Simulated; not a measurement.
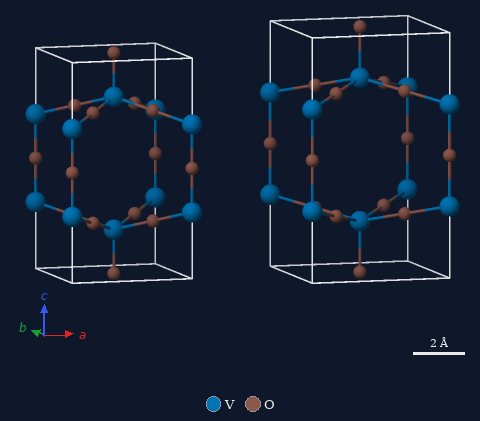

Two geometries of solid V2O5 (a generated structure, set up in I4/mmm) (coarse preliminary run), drawn at one scale. One is the start of a relaxation, the other its converged end. Style: ball-and-stick. Shown: the conventional cell (2 times the calculation's cell), slightly off an axis. Lengths and directions refer to the drawn axes.

These are results of an electronic-structure code, DFT PBE, scalar-relativistic, plane waves, PAW, not measurements. Settings: plane-wave cutoff 420 eV; k-point mesh 4 × 4 × 4; occupations gaussian; smearing width 0.1 eV; collinear spin; cell and atoms relaxed; force threshold 0.04 eV/Å; at most 70 steps.

> Which of the two is the end point?

The left one is the relaxed one. Over 6 accepted moves (8 points after the start) the energy falls by 822 meV per atom. Largest force component: 1.8 eV/Å at the start, 0.0026 eV/Å at the end. The pressure goes from −24.07 to −0.01 GPa. The SCF was repeated twice at an unchanged geometry on a basis and grid sized afresh for the cell, which shifted the energy by 4.4 meV per atom at most. The largest moves relative to the cell, 0.079 Å, are those of V atoms. O stays in place. Cell: a = b 5.696 → 4.968 Å (−12.8 %), c 9.813 → 8.824 Å (−10.1 %). Volume −31.6 %. Some distances before and after: O–V 2.042 → 1.758 Å, O–V 2.055 → 1.813 Å. Bond angles that change, for instance: O–V–O 156.9° → 151.4°, O–V–O 101.5° → 104.3°. The space group stays I4/mmm (No. 139). The program noted that the starting moments weren't kept. Cost: 33 s on 1 thread of AMD EPYC 9R45 96-Core Processor (Zen 5), with other jobs on the host, peak memory 0.65 GiB.
